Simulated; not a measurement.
Input of the run:

```
crystal:
  lattice:
    - [6.2875654, 0.0, 0.0]
    - [0.0, 6.2875654, 0.0]
    - [0.0, 0.0, 6.2875654]
  atoms:
    - { symbol: Zn, position: [0.5, 0.0, 0.0] }
    - { symbol: Zn, position: [0.0, 0.0, 0.5] }
    - { symbol: Zn, position: [0.0, 0.5, 0.0] }
    - { symbol: Cd, position: [0.5, 0.5, 0.5] }
    - { symbol: Te, position: [0.759339, 0.240661, 0.759339] }
    - { symbol: Te, position: [0.759339, 0.759339, 0.240661] }
    - { symbol: Te, position: [0.240661, 0.240661, 0.240661] }
    - { symbol: Te, position: [0.240661, 0.759339, 0.759339] }
basis:
  ecutwfc: 420
kpoints:
  mp_grid: { grid: [4, 4, 4] }
  band_path:
    path:
      - [[0.0, 0.0, 0.0], [0.0, 0.5, 0.0], [0.5, 0.5, 0.0], [0.0, 0.0, 0.0], [0.5, 0.5, 0.5], [0.0, 0.5, 0.0]]
      - [[0.5, 0.5, 0.5], [0.5, 0.5, 0.0]]
    npoints: 14
hamiltonian:
  xc: pbe
scf:
  occupations: { method: gaussian, width: 0.02 }
  n_extra_bands: 20
output:
  forces: true
  stress: true
  eigenvalues: true
  populations: true
  dos: { projected: true, de: 0.02, nscf_kmesh: { grid: [6, 6, 6] } }
  bader: true
  write_density: true
  write_potential: true
  elf: true
  volumetric_format: npy
```

Command:
```bash
dft run input.yaml --threads 4 --pin off --max-ram 8192MiB --backend cpu --events-out ev --progress --plain --runs-dir out
```

What will the band structure and density of states look like? The path is Γ–X–M–Γ–R–X|R–M.

A semiconductor. The gap along this path is 0.89 eV and direct: both edges lie at Γ. Three bands meet at the valence-band top at Γ: it is triply degenerate (spin aside). The top valence band spans 1.0 eV and the lowest conduction band 2.1 eV. The direct gaps are 0.89 eV at Γ, 3.61 eV at X and 3.67 eV at M.

The structure is an invented one, so it need not be a known or stable phase. Spin-orbit coupling is left out, which matters for Te.

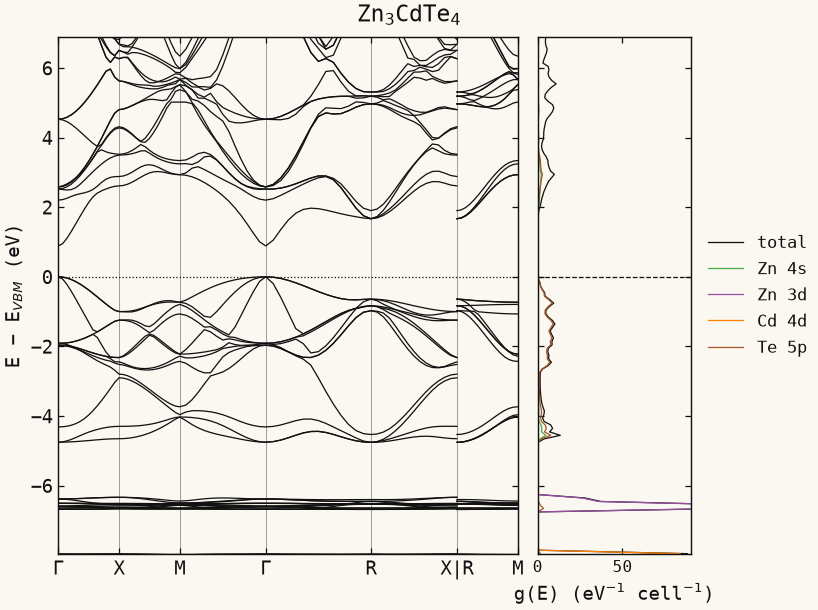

Band structure and density of states. Energies are counted from the top of the valence band. The partial curves are projected on Löwdin-orthogonalised atomic shells; they sum to less than the total at higher energies, where shells without a projector contribute.

Cost: the PBE single point behind this (8 atoms in its input) took 66 s of wall time on 4 threads of Arm Neoverse V1, with a peak memory of 1.4 GiB. The host was shared with other jobs. The program was a development build.
